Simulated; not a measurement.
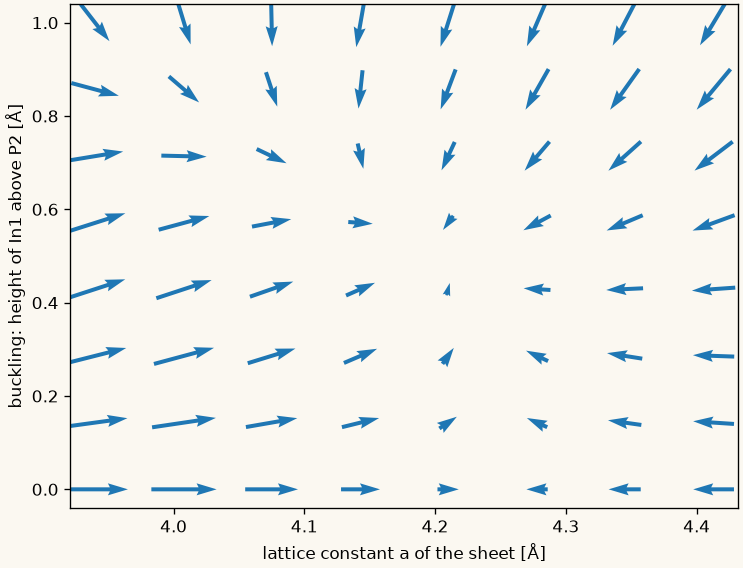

A two-dimensional sheet of InP of the honeycomb type (2 atoms in the cell). 
- The lattice constant and the buckling of a sheet are varied, nothing relaxed.
- The first coordinate is: lattice constant a of the sheet (both vectors scaled alike); the second: buckling: height of In1 above P2.
- The grid has 8 × 8 points.
- Points are written as (first, second).
- These are results of DFT PBE+D3(BJ), scalar-relativistic, plane waves, PAW, not measurements. Settings: cutoff 420 eV, k-mesh 9×9×1, gaussian smearing 0.02 eV, no spin polarisation.

In the figure: arrows along the force (downhill), their lengths compressed.

**The arrows alone are given. Where is the energy lowest?**

The arrows converge at about (4.203 Å, 0.505 Å) (read from the interpolated surface).

The energy map of the same scan:

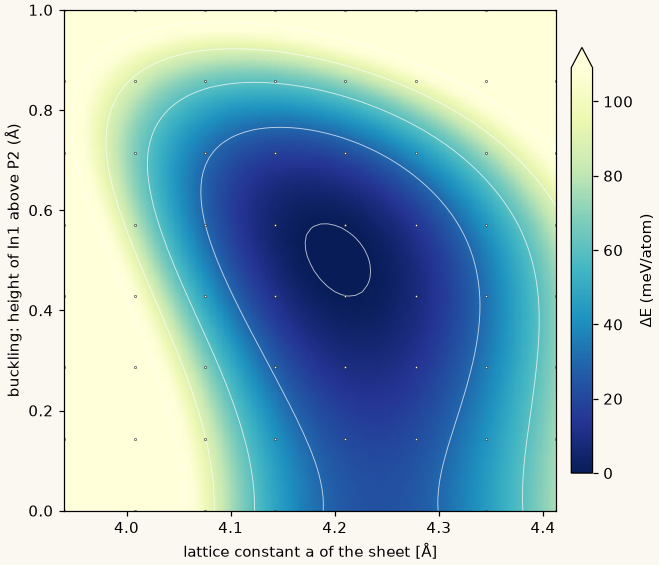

Energies are in meV/atom, from the lowest grid point; between grid points the surface is interpolated.

PAW datasets: the set soft_1.

The run behind this (2 atoms in its input) took 7.2 min of wall time on one thread of AMD EPYC 7R43 (Zen 3). The command was `dft run input.yaml --threads 1 --pin off --max-ram 3072MiB --backend cpu --events-out ev --progress --plain --runs-dir out`. The host was shared, so the time is rough. The program was a development build.
